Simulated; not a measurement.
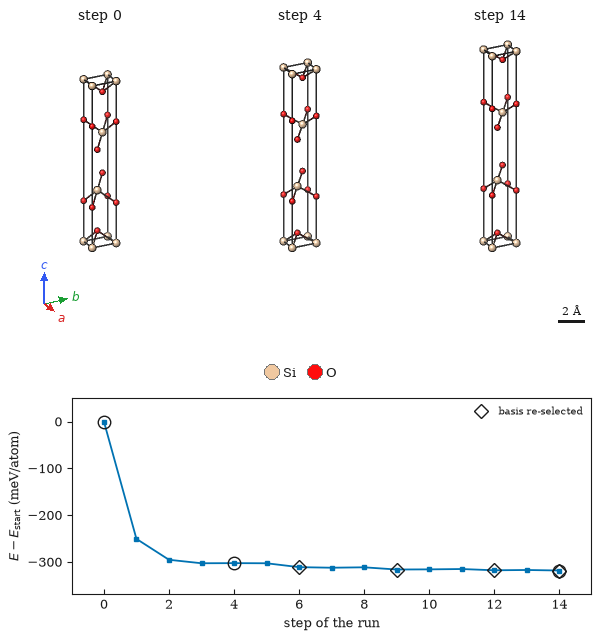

Frames of a relaxation of a crystal of SiO$_{2}$ (a generated structure, set up in R-3m) (coarse preliminary run), marked on the history of the run. The picture is a ball-and-stick view of the conventional cell (3 times the calculation's cell), seen slightly off an axis. Lengths and directions refer to the drawn axes.

Level of theory: DFT PBE, scalar-relativistic, plane waves, PAW. Set-up: plane-wave cutoff 420 eV; k-point mesh 6 × 6 × 6; occupations gaussian; smearing width 0.1 eV; no spin polarisation; cell and atoms relaxed; force threshold 0.04 eV/Å; at most 70 steps.

Question: Describe the path.

Answer: The energy falls by 318 meV per atom in 10 accepted moves (14 points after the start). Largest force component: 4.5 eV/Å at the start, 0.0015 eV/Å at the end. The pressure goes from −16.84 to 0.11 GPa. At 4 points the geometry stayed and the basis and grid were re-selected for the new cell (energy shift of 8.3 meV per atom at most each time). The largest moves relative to the cell, 0.38 Å, are those of O atoms. Si stays in place. Cell: a = b 2.682 → 2.699 Å (+0.6 %), c 13.141 → 15.558 Å (+18.4 %). Volume +19.9 %. Among the contacts that change: O–Si 1.897 → 1.807 Å. Among the angles between lasting bonds that change: Si–O–Si 90.0° → 96.6°, O–Si–O 90.0° → 96.6°, O–Si–O 90.0° → 83.4°. The space group stays R-3m (No. 166). Energy changes below include the shifts from bases selected anew. From step 0 to 4: O atoms move most (0.26 Å), volume +8.7 %, energy −302 meV per atom. From step 4 to 14: O atoms move most (0.09 Å), volume +10.3 %, energy −15.7 meV per atom.

The PBE cell relaxation behind this (3 atoms in its input) took 8 s (wall time) on one thread of Intel Xeon 6975P-C (Granite Rapids), with a peak memory of 0.34 GiB. Launch command: `dft run input.yaml --threads 1 --pin off --max-ram 2560MiB --backend cpu --events-out ev --progress --plain --runs-dir out`. The host was shared, so the time is rough. The program was a development build.
